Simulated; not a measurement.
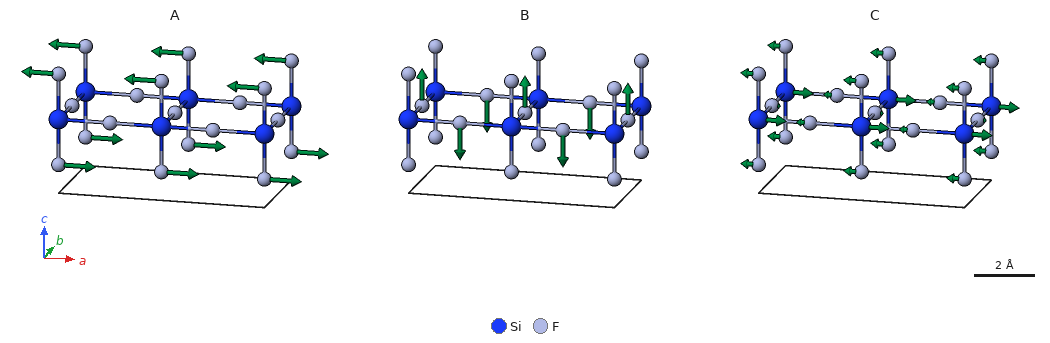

Modes of a free-standing layer of SiF4 (a generated structure), space group P4/mmm (No. 123), at the zone centre (one member of each degenerate set). Displacements are drawn as green arrows; their common scale and sign are arbitrary. The picture is a ball-and-stick view of the 2 × 1 repeat of the cell, outlined in the plane, without the vacuum, seen slightly off an axis.

Level of theory: DFT PBE, scalar-relativistic, plane waves, PAW.

Frequencies are those without the non-analytic (LO–TO) term.

> Which are infrared-active and which Raman-active?

A is E_g, Raman-active by symmetry (271 cm⁻¹). B is B₂u, silent by symmetry (neither infrared- nor Raman-active) (281 cm⁻¹). C is E_u, infrared-active by symmetry (92 cm⁻¹). The crystal has a centre of inversion, so no mode is both.

Time and hardware: the PBE phonon run behind this needed 3 min of wall time on one thread of Arm Neoverse V1, with a peak memory of 0.87 GiB. The host was shared, and the program was a development build.
